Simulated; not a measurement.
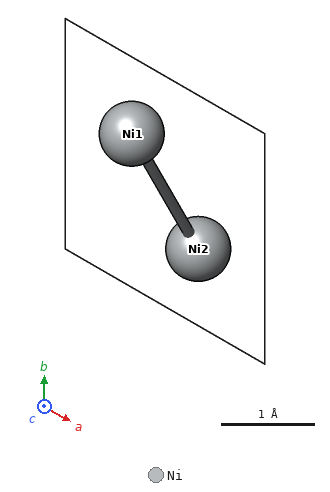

Figure 1. The input geometry (ball-and-stick view of the cell of the calculation, along the c axis; atoms are numbered from 1 in the order of the input).

Run report: Ni, geometry relaxation (part 1 of 2)

System: Ni (P6₃/mmc, 2 atoms in the cell).
Method: DFT PBE, scalar-relativistic, plane waves, PAW, spin-polarised.

The structure was made by a generator; it need not be a known phase. Figures and captions count atoms from 1; the log counts them from 0 in places.

**Output**
```
Engine: dft, x86_64-unknown-linux-gnu
Pseudopotentials: kind: paw
Pseudopotential: Ni, paw, valence charge 18, recommended cutoff 420 eV (normal), Ni.paw
Functional definition: PBE
  parameter kappa = 0.804
  parameter beta = 0.06672455060314922
  exchange = pbe_x(kappa = kappa, mu = beta*pi^2/3)
  correlation = pbe_c(beta = beta)
Crystal: 2 atoms, lattice volume = 21.807 Å³
Basis set: ecut = 600 eV, 713 PW (Γ), exchange–correlation on 48×48×80 points (8 copies of the dense FFT grid, shifted against one another)
Bands: 23, of which v1, the nominal top of the filled ones, is band 18 counted from 1 (17 counted from 0)
Symmetry: 24 space group operations
Space group: P63/mmc (ITA 194), of the structure as read, at distance tolerance 2.8e-5 Å
Magnetic group: BNS 194.263 (UNI 1493), of the structure as read, at distance tolerance 2.8e-5 Å
k-points: 56 of 600
Non-local potential: Ni, projectors of the file, l = 0: 3, l = 1: 2, l = 2: 3, l = 3: 1
PAW form: soft (Blöchl's): semilocal exchange-correlation on the pseudo side does not see the compensation charge
PAW one-centre angular grid: Ni, 590 points (default); XC on 64 Gauss nodes
Initial density: superposition of atomic densities (chi_scale 0.1, normalization cell)
Starting moments: Σ|m| = 1.6 μB on 2 of 2 sites
Initial wavefunctions: pseudopotential atomic-orbital guess
Functional: x = pbe(κ = 0.804, μ = 0.2195149727645171), c = pbe(β = 0.06672455060314922)
iter 1 solved again at ethr=2.78e-3 eV; its pass at ethr=3.10e-3 eV (dr2=1.00e0 eV) is discarded
SCF iter   1: F=—  HF=-11677.826108 eV  |F-HF|=—  |Δ(HF+E_count)|=         —  Δρ=6.58e-2 (↑2.02e-2 ↓6.58e-2)  dr2=1.00e0  dr2_m=1.10e-1  M=1.620 μB ∫|m|=1.708 μB  β_m=0.30  ethr=2.78e-3  ⟨swp⟩=1.0  Hψ=13817  notcnv=0
Mixer restart at iter 1: flushing history
preconditioner: auto → none  [metal: Δε(μ)=0.016 eV  Ē_g=9.435 eV  σ=0.050 eV  W_gap=0.17  n_scr=8 (ndim 8)  ℏωp=35.6 eV  f_vac=0.000  D(μ)=3.45/eV (n_scr^D=54)  sad-step TF]
SCF iter   2: F=—  HF=-11677.721789 eV  |F-HF|=—  |Δ(HF+E_count)|=   1.04e-1  Δρ=2.50e-2 (↑2.50e-2 ↓1.43e-2)  dr2=2.40e-2  dr2_m=6.24e-2  M=1.611 μB ∫|m|=1.716 μB  β_m=0.31  ethr=2.78e-3  ⟨swp⟩=2.8  Hψ=4152  notcnv=0
SCF iter   3: F=—  HF=-11678.339480 eV  |F-HF|=—  |Δ(HF+E_count)|=         —  Δρ=2.12e-2 (↑2.12e-2 ↓5.00e-3)  dr2=4.18e-2  dr2_m=2.12e-2  M=1.563 μB ∫|m|=1.691 μB  β_m=0.31  ethr=6.66e-5  ⟨swp⟩=2.9  Hψ=6096  notcnv=0  defer=38
Mixer restart at iter 3: flushing history
SCF iter   4: F=—  HF=-11678.762058 eV  |F-HF|=—  |Δ(HF+E_count)|=   4.23e-1  Δρ=9.35e-3 (↑9.35e-3 ↓8.23e-3)  dr2=2.59e-2  dr2_m=2.04e-3  M=1.464 μB ∫|m|=1.615 μB  β_m=0.50  ethr=6.66e-5  ⟨swp⟩=3.1  Hψ=5052  notcnv=0  defer=39
SCF iter   5: F=—  HF=-11679.210196 eV  |F-HF|=—  |Δ(HF+E_count)|=   4.48e-1  Δρ=1.19e-2 (↑3.65e-3 ↓1.19e-2)  dr2=2.16e-2  dr2_m=7.30e-3  M=1.370 μB ∫|m|=1.543 μB  β_m=0.50  ethr=6.66e-5  ⟨swp⟩=3.3  Hψ=5436  notcnv=0  defer=49
SCF iter   6: F=—  HF=-11679.384936 eV  |F-HF|=—  |Δ(HF+E_count)|=   1.75e-1  Δρ=1.42e-2 (↑1.42e-2 ↓1.26e-2)  dr2=8.68e-2  dr2_m=5.80e-4  M=1.365 μB ∫|m|=1.542 μB  β_m=0.48  ethr=5.99e-5  ⟨swp⟩=3.0  Hψ=5959  notcnv=0  defer=52
SCF iter   7: F=—  HF=-11679.397368 eV  |F-HF|=—  |Δ(HF+E_count)|=   1.24e-2  Δρ=1.65e-3 (↑9.56e-4 ↓1.65e-3)  dr2=2.83e-4  dr2_m=2.13e-4  M=1.359 μB ∫|m|=1.539 μB  β_m=0.55  ethr=5.99e-5  ⟨swp⟩=2.2  Hψ=4506  notcnv=0  defer=53
SCF iter   8: F=—  HF=-11679.402558 eV  |F-HF|=—  |Δ(HF+E_count)|=   5.19e-3  Δρ=1.68e-3 (↑9.10e-4 ↓1.68e-3)  dr2=1.18e-4  dr2_m=3.09e-4  M=1.358 μB ∫|m|=1.540 μB  β_m=0.77  ethr=7.87e-7  ⟨swp⟩=2.0  Hψ=4559  notcnv=0  defer=53
SCF iter   9: F=—  HF=-11679.402508 eV  |F-HF|=—  |Δ(HF+E_count)|=   4.99e-5  Δρ=2.19e-4 (↑1.31e-4 ↓2.19e-4)  dr2=8.91e-6  dr2_m=1.99e-6  M=1.358 μB ∫|m|=1.540 μB  β_m=0.89  ethr=3.29e-7  ⟨swp⟩=1.8  Hψ=3310  notcnv=0  defer=53
SCF iter  10: F=—  HF=-11679.402508 eV  |F-HF|=—  |Δ(HF+E_count)|=   4.06e-7  Δρ=4.71e-5 (↑4.71e-5 ↓2.95e-5)  dr2=4.23e-7  dr2_m=1.27e-7  M=1.358 μB ∫|m|=1.540 μB  β_m=0.94  ethr=2.47e-8  ⟨swp⟩=2.1  Hψ=4390  notcnv=0  defer=53
SCF iter  11: F=—  HF=-11679.402508 eV  |F-HF|=—  |Δ(HF+E_count)|=   2.17e-8  Δρ=1.90e-5 (↑1.90e-5 ↓1.31e-5)  dr2=4.64e-9  dr2_m=5.12e-8  M=1.358 μB ∫|m|=1.540 μB  β_m=0.97  ethr=1.18e-9  ⟨swp⟩=2.1  Hψ=4159  notcnv=0  defer=53
SCF iter  12: F=-11679.402508 eV  HF=-11679.402508 eV  |F-HF|=5.04e-9  |Δ(HF+E_count)|=  2.24e-10  Δρ=8.42e-6 (↑2.10e-6 ↓8.42e-6)  dr2=7.32e-9  dr2_m=4.44e-9  M=1.358 μB ∫|m|=1.540 μB  ethr=1.29e-11  ⟨swp⟩=5.4  Hψ=11234  notcnv=0
SCF 1 converged in 12 iterations: F = -11679.402508 eV  dr2 = 7.32e-9
  greatest PAW one-centre occupation: 1.001 electrons in one spin orbital (limit 2), on the Ni atom at site 1 (counted from 0), in its partial waves of l = 1
relax step   1: F+E_penalty+E_count = -11679.40250810 eV  Δ(F+E_penalty+E_count) = +0.000e0 eV  max|allowed force component| = 1.850e-17 eV/Å  Δτ_max = 0.0000 Å  P = +0.388 GPa  Ω = 21.807 Å³  (12 SCF iters, dr2 threshold 1.00e-7 eV, accepted)
Crystal: 2 atoms, lattice volume = 21.829 Å³
Initial density: handed on by an earlier stage of this run
Starting moments: Σ|m| = 1.6 μB on 2 of 2 sites; this step starts from the density that it was given
Initial wavefunctions: those handed on with the density
iter 1 solved again at ethr=4.50e-8 eV; its pass at ethr=3.10e-3 eV (dr2=1.62e-5 eV) is discarded
SCF iter   1: F=—  HF=-11679.402661 eV  |F-HF|=—  |Δ(HF+E_count)|=         —  Δρ=2.60e-4 (↑1.71e-4 ↓2.60e-4)  dr2=1.43e-5  dr2_m=2.53e-6  M=1.359 μB ∫|m|=1.540 μB  β_m=0.65  ethr=4.50e-8  ⟨swp⟩=3.2  Hψ=14071  notcnv=0
preconditioner: auto → none  [metal: Δε(μ)=0.024 eV  Ē_g=10.084 eV  σ=0.050 eV  W_gap=0.26  n_scr=2 (ndim 8)  ℏωp=35.5 eV  f_vac=0.000  D(μ)=4.07/eV (n_scr^D=66)]
SCF iter   2: F=—  HF=-11679.402666 eV  |F-HF|=—  |Δ(HF+E_count)|=   4.74e-6  Δρ=2.66e-4 (↑2.39e-4 ↓2.66e-4)  dr2=2.65e-5  dr2_m=6.50e-7  M=1.359 μB ∫|m|=1.541 μB  β_m=0.30  ethr=3.97e-8  ⟨swp⟩=2.0  Hψ=4456  notcnv=0
SCF iter   3: F=—  HF=-11679.402658 eV  |F-HF|=—  |Δ(HF+E_count)|=   8.28e-6  Δρ=1.29e-4 (↑2.41e-5 ↓1.29e-4)  dr2=5.12e-7  dr2_m=9.39e-7  M=1.359 μB ∫|m|=1.540 μB  β_m=0.51  ethr=3.97e-8  ⟨swp⟩=2.8  Hψ=4485  notcnv=0
SCF iter   4: F=—  HF=-11679.402660 eV  |F-HF|=—  |Δ(HF+E_count)|=   2.31e-6  Δρ=2.84e-5 (↑2.38e-5 ↓2.84e-5)  dr2=3.35e-7  dr2_m=1.51e-8  M=1.359 μB ∫|m|=1.540 μB  β_m=0.71  ethr=1.42e-9  ⟨swp⟩=2.2  Hψ=4661  notcnv=0
SCF iter   5: F=—  HF=-11679.402660 eV  |F-HF|=—  |Δ(HF+E_count)|=   2.66e-7  Δρ=1.89e-5 (↑8.62e-6 ↓1.89e-5)  dr2=6.05e-8  dr2_m=1.14e-8  M=1.359 μB ∫|m|=1.541 μB  β_m=0.69  ethr=9.29e-10  ⟨swp⟩=2.2  Hψ=3380  notcnv=0
SCF iter   6: F=-11679.402660 eV  HF=-11679.402660 eV  |F-HF|=4.80e-8  |Δ(HF+E_count)|=   1.46e-7  Δρ=1.30e-5 (↑8.51e-6 ↓1.30e-5)  dr2=5.68e-8  dr2_m=1.44e-9  M=1.359 μB ∫|m|=1.541 μB  ethr=1.68e-10  ⟨swp⟩=3.5  Hψ=10323  notcnv=0
SCF 2 converged in 6 iterations: F = -11679.402660 eV  dr2 = 5.68e-8
relax step   2: F+E_penalty+E_count = -11679.40266037 eV  Δ(F+E_penalty+E_count) = -1.523e-4 eV  max|allowed force component| = 1.850e-17 eV/Å  Δτ_max = 0.0000 Å  P = +0.191 GPa  Ω = 21.829 Å³  energy of the carried Pulay correction = -2.503e-6 eV  (6 SCF iters, dr2 threshold 2.00e-7 eV, accepted)
Crystal: 2 atoms, lattice volume = 21.847 Å³
Basis set: ecut = 600 eV, 701 PW (Γ), exchange–correlation on 48×48×80 points (8 copies of the dense FFT grid, shifted against one another)
iter 1 solved again at ethr=5.49e-8 eV; its pass at ethr=3.10e-3 eV (dr2=1.98e-5 eV) is discarded
SCF iter   1: F=—  HF=-11679.402773 eV  |F-HF|=—  |Δ(HF+E_count)|=         —  Δρ=5.05e-4 (↑1.74e-4 ↓5.05e-4)  dr2=1.79e-5  dr2_m=1.29e-5  M=1.359 μB ∫|m|=1.541 μB  β_m=0.65  ethr=5.49e-8  ⟨swp⟩=3.0  Hψ=14644  notcnv=0
preconditioner: auto → none  [metal: Δε(μ)=0.015 eV  Ē_g=10.080 eV  σ=0.050 eV  W_gap=0.17  n_scr=2 (ndim 8)  ℏωp=35.5 eV  f_vac=0.000  D(μ)=4.13/eV (n_scr^D=72)]
SCF iter   2: F=—  HF=-11679.402776 eV  |F-HF|=—  |Δ(HF+E_count)|=   3.36e-6  Δρ=3.12e-4 (↑2.02e-4 ↓3.12e-4)  dr2=1.97e-5  dr2_m=3.32e-6  M=1.359 μB ∫|m|=1.541 μB  β_m=0.51  ethr=4.98e-8  ⟨swp⟩=2.1  Hψ=4285  notcnv=0
SCF iter   3: F=—  HF=-11679.402777 eV  |F-HF|=—  |Δ(HF+E_count)|=   6.34e-7  Δρ=2.27e-4 (↑1.55e-4 ↓2.27e-4)  dr2=1.07e-5  dr2_m=1.88e-6  M=1.359 μB ∫|m|=1.541 μB  β_m=0.46  ethr=4.98e-8  ⟨swp⟩=2.1  Hψ=4385  notcnv=0
SCF iter   4: F=—  HF=-11679.402774 eV  |F-HF|=—  |Δ(HF+E_count)|=   2.68e-6  Δρ=3.97e-5 (↑2.66e-5 ↓3.97e-5)  dr2=3.85e-7  dr2_m=9.03e-8  M=1.359 μB ∫|m|=1.541 μB  β_m=0.73  ethr=2.96e-8  ⟨swp⟩=2.0  Hψ=3729  notcnv=0
SCF iter   5: F=—  HF=-11679.402774 eV  |F-HF|=—  |Δ(HF+E_count)|=   2.83e-7  Δρ=9.61e-6 (↑6.21e-6 ↓9.61e-6)  dr2=2.49e-8  dr2_m=1.16e-9  M=1.359 μB ∫|m|=1.541 μB  β_m=0.73  ethr=1.07e-9  ⟨swp⟩=2.0  Hψ=4390  notcnv=0
SCF iter   6: F=-11679.402774 eV  HF=-11679.402774 eV  |F-HF|=5.40e-8  |Δ(HF+E_count)|=   5.40e-8  Δρ=1.30e-5 (↑9.60e-6 ↓1.30e-5)  dr2=6.70e-8  dr2_m=6.70e-10  M=1.359 μB ∫|m|=1.541 μB  ethr=6.92e-11  ⟨swp⟩=3.0  Hψ=9617  notcnv=0
SCF 3 converged in 6 iterations: F = -11679.402774 eV  dr2 = 6.70e-8
relax step   3: F+E_penalty+E_count = -11679.40277419 eV  Δ(F+E_penalty+E_count) = -1.138e-4 eV  max|allowed force component| = 7.662e-18 eV/Å  Δτ_max = 0.0000 Å  P = +0.031 GPa  Ω = 21.847 Å³  energy of the carried Pulay correction = -4.648e-6 eV  (6 SCF iters, dr2 threshold 2.00e-7 eV, accepted)
Initial wavefunctions: pseudopotential atomic-orbital guess (no wavefunctions were taken with the density)
iter 1 solved again at ethr=4.63e-10 eV; its pass at ethr=3.10e-3 eV (dr2=1.67e-7 eV) is discarded
SCF iter   1: F=—  HF=-11679.402776 eV  |F-HF|=—  |Δ(HF+E_count)|=         —  Δρ=2.03e-5 (↑2.03e-5 ↓1.87e-5)  dr2=1.52e-8  dr2_m=5.60e-10  M=1.359 μB ∫|m|=1.541 μB  β_m=0.65  ethr=4.63e-10  ⟨swp⟩=6.0  Hψ=24801  notcnv=0
preconditioner: auto → none  [metal: Δε(μ)=0.014 eV  Ē_g=10.079 eV  σ=0.050 eV  W_gap=0.16  n_scr=2 (ndim 8)  ℏωp=35.5 eV  f_vac=0.000  D(μ)=4.12/eV (n_scr^D=72)]
SCF iter   2: F=—  HF=-11679.402777 eV  |F-HF|=—  |Δ(HF+E_count)|=   1.01e-6  Δρ=8.74e-6 (↑8.74e-6 ↓7.28e-6)  dr2=8.79e-9  dr2_m=2.51e-10  M=1.359 μB ∫|m|=1.541 μB  β_m=0.37  ethr=4.24e-11  ⟨swp⟩=2.0  Hψ=4503  notcnv=0
SCF iter   3: F=—  HF=-11679.402777 eV  |F-HF|=—  |Δ(HF+E_count)|=   3.28e-8  Δρ=7.72e-6 (↑7.72e-6 ↓7.25e-6)  dr2=2.26e-9  dr2_m=2.29e-10  M=1.359 μB ∫|m|=1.541 μB  β_m=0.44  ethr=2.44e-11  ⟨swp⟩=2.4  Hψ=4314  notcnv=0
SCF iter   4: F=—  HF=-11679.402777 eV  |F-HF|=—  |Δ(HF+E_count)|=   1.66e-7  Δρ=1.84e-6 (↑1.50e-6 ↓1.84e-6)  dr2=4.15e-10  dr2_m=5.38e-11  M=1.359 μB ∫|m|=1.541 μB  β_m=0.62  ethr=6.27e-12  ⟨swp⟩=2.1  Hψ=3678  notcnv=0
SCF iter   5: F=—  HF=-11679.402777 eV  |F-HF|=—  |Δ(HF+E_count)|=   7.59e-9  Δρ=7.15e-7 (↑3.57e-7 ↓7.15e-7)  dr2=1.43e-10  dr2_m=8.16e-12  M=1.359 μB ∫|m|=1.541 μB  β_m=0.81  ethr=1.15e-12  ⟨swp⟩=2.1  Hψ=4141  notcnv=0
SCF iter   6: F=-11679.402777 eV  HF=-11679.402777 eV  |F-HF|=1.27e-11  |Δ(HF+E_count)|=  4.51e-10  Δρ=1.97e-7 (↑6.32e-8 ↓1.97e-7)  dr2=3.14e-12  dr2_m=1.44e-12  M=1.359 μB ∫|m|=1.541 μB  ethr=1.00e-12  ⟨swp⟩=3.6  Hψ=10329  notcnv=0
SCF 4 converged in 6 iterations: F = -11679.402777 eV  dr2 = 3.14e-12
relax step   4: F+E_penalty+E_count = -11679.40277702 eV  Δ(F+E_penalty+E_count) = -2.828e-6 eV  max|allowed force component| = 9.252e-18 eV/Å  Δτ_max = 0.0000 Å  P = +0.033 GPa  Ω = 21.847 Å³  stress off target by 3.74e-2 GPa  SCF on the basis re-selected at this cell (its energy is not comparable with the rows above)  (6 SCF iters)
```

Timing: the PBE cell relaxation behind this (2 atoms in its input) took 5.5 s (wall time) on 4 threads (processor not recorded). Command: `dft run input.yaml --threads 4 --pin off --max-ram 8192MiB --backend cpu --events-out ev --progress --plain --runs-dir out`. The program was a development build.
